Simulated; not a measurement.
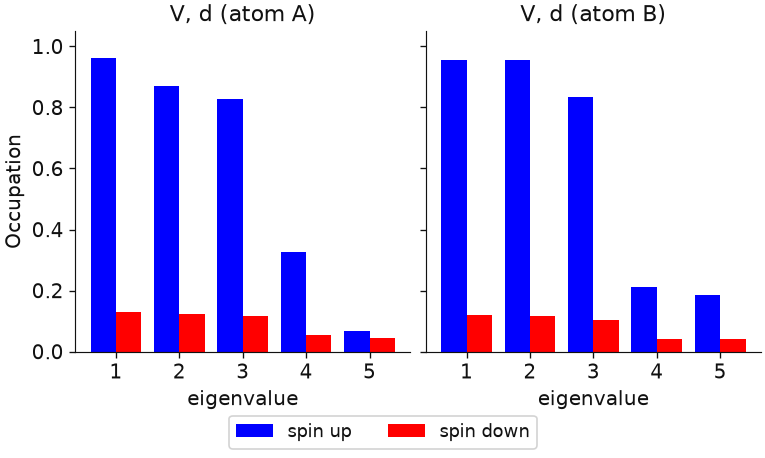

Eigenvalues of the local occupation matrix of the d shell, one panel for each unlike atom (Löwdin-orthogonalised atomic projectors). System: VAs, space group F-43m, 4 atoms in the cell. Computed with an electronic-structure code: DFT with LDA, PAW plane waves, Ueff = 5.74 eV on V d, spin-polarised, 5×5×3 k mesh, 420 eV cutoff, Fermi-Dirac smearing of 0.023 eV.

Counting eigenvalues over 0.6 as filled, V (atom A) has 3 filled d states (d³), 3 up and 0 down; the eigenvalues sum to 3.5; V (atom B) has 3 filled d states (d³), 3 up and 0 down; the eigenvalues sum to 3.6. The small eigenvalues come from mixing with neighbours' orbitals.

The structure was built from a prototype or by substitution, so it need not be a known phase. The cell is at 5 GPa in this functional.

Cost: the run behind this (4 atoms in its input) needed 5.4 min of wall time on one thread (processor not recorded). The program was a development build.
